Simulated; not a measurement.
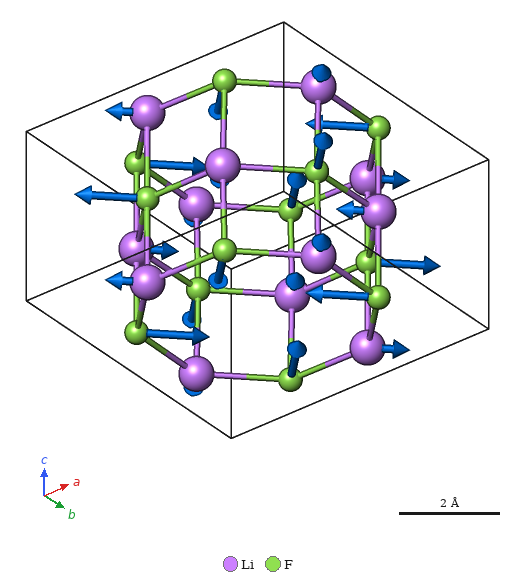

The lowest optical mode of a crystal of LiF (a generated structure), space group I4/mcm (No. 140), at the zone centre. The blue arrows give the relative displacements of the atoms. A ball-and-stick model of the conventional cell (2 times the calculation's cell), seen from a free direction. Lengths and directions refer to the drawn axes.

These are results of DFT PBE, scalar-relativistic, plane waves, PAW, not measurements. Set-up: plane-wave cutoff 420 eV; k-point mesh 8 × 8 × 8; occupations fixed; no spin polarisation.

Frequencies are those without the non-analytic (LO–TO) term.

> Is this crystal at a minimum with respect to the drawn distortion?

Yes: this softest mode has a real frequency, and so have all others here. That speaks for this wave vector alone: the rest of the zone isn't judged here. This is the A₂g mode at 108 cm⁻¹, the lowest optical level, silent by symmetry (neither infrared- nor Raman-active). Atoms of one kind move against one another, with no net shift of any sublattice; it mainly bends the F–Li bonds; the kinetic energy is shared as F 93 %, Li 7 %.

Timing: the PBE phonon run behind this took 23 min on one thread of Arm Neoverse V1, with a peak memory of 2.2 GiB. The command was `dft run input.yaml --threads 1 --pin off --max-ram 2560MiB --backend cpu --events-out ev --progress --plain --runs-dir out`. The host was shared, so the time is rough. The program was a development build.
